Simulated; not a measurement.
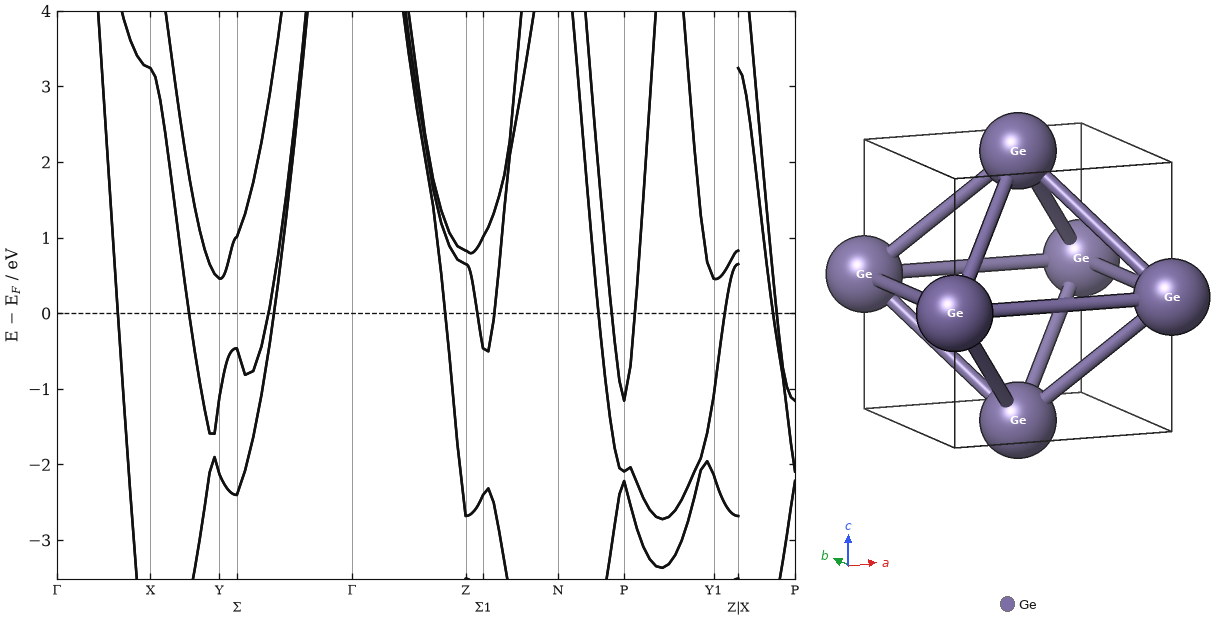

Band structure, beside the structure. Energies are counted from the Fermi level.

Structure: Ge, space group I4/mmm (No. 139), 1 atom in the primitive cell; a = 3.217 Å, c = 3.746 Å (tetragonal axes).

Level of theory: r2SCAN, built-in PAW, spin-orbit coupling, no magnetisation, 9×9×9 k mesh, 500 eV cutoff, Fermi-Dirac smearing of 0.05 eV.

### Metal, semiconductor or insulator?

A metal: 6 spinor bands cross the Fermi level along this path (the two partners of a degenerate pair count as two).

### On which lines of the path do bands cross the Fermi level?

Bands cross the Fermi level on Γ–X, X–Y, Σ–Γ, Γ–Z, Z–Σ1, Σ1–N, N–P, P–Y1, Y1–Z and X–P, and not on Y–Σ.

### Which levels at Σ1 lie nearest to the Fermi level?

At Σ1 the nearest levels lie 0.46 eV below and 1.01 eV above the Fermi level.

The PAW data sets were made with another functional. The k mesh is thin for a metal, so its Fermi level is uncertain. The cell was built by a generator and needn't be a form met in nature. In reduced coordinates of the cell that was run, X is (0, 0, 0.5), Y is (−0.369, 0.369, 0.5), Σ is (−0.434, 0.434, 0.434), Z is (0.5, 0.5, −0.5), Σ1 is (0.434, 0.566, −0.434), N is (0, 0.5, 0), P is (0.25, 0.25, 0.25) and Y1 is (0.5, 0.5, −0.369).

The r2SCAN band structure with spin-orbit coupling behind this took 6.5 s (wall time) on 2 threads of Intel Xeon 6975P-C (Granite Rapids), with a peak memory of 0.51 GiB. The command was `dft run input.yaml --threads 2 --pin off --max-ram 5632MiB --backend cpu --events-out ev --progress --plain --runs-dir out`. The host was shared, and the program was a development build.
